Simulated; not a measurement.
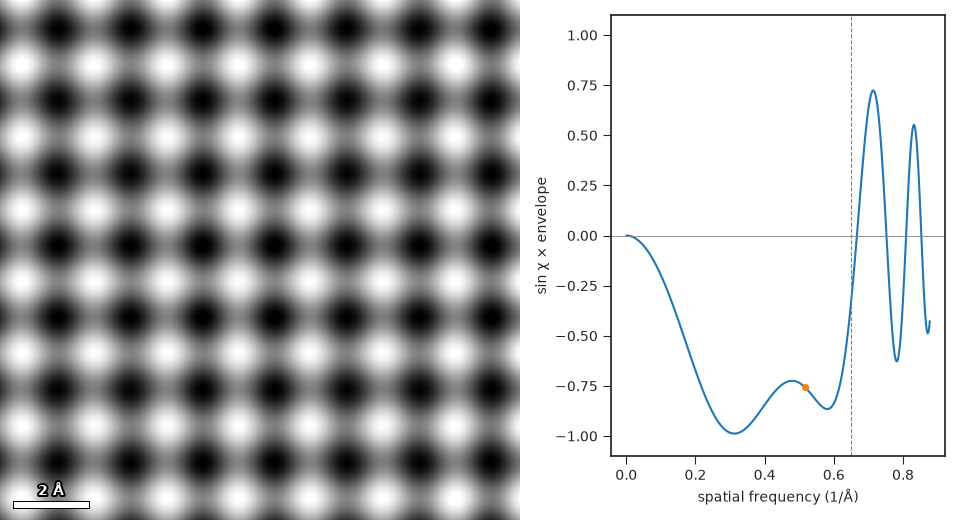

HRTEM-like image of Re (Fm-3m, No. 225) along [001]. Simulated in the weak-phase-object approximation with neutral-atom potentials: 80 kV, Cs = 40 µm, defocus −155 Å (negative is underfocus), defocus spread 12 Å, aperture 0.65 1/Å. Structure: the geometry relaxed with DFT, PBEsol, plane waves (420 eV) with PAW, scalar-relativistic; the starting structure was generated, so it need not be a known form of this composition.

The plot gives the contrast transfer function, the aperture (dashed) and the crystal's spatial frequencies that carry visible contrast (dots).

Q: Do the atom columns appear dark or bright, and why?

A: Dark. With positive Cs and underfocus sin χ is negative over the pass band, so the strongest columns (Re) come out darker than the background.

Q: What point resolution do these settings give, and which lattice spacings pass?

A: About 1.5 Å (0.66 |Cs|^(1/4) λ^(3/4) with λ = 0.0418 Å). The spacings that carry visible contrast are {200} at 1.94 Å.

Cost: the PBEsol relaxation behind this took 5.7 s (wall time) on 2 threads of Intel Xeon Platinum 8259CL (Skylake/Cascade Lake). The host was shared, and the program was a development build.
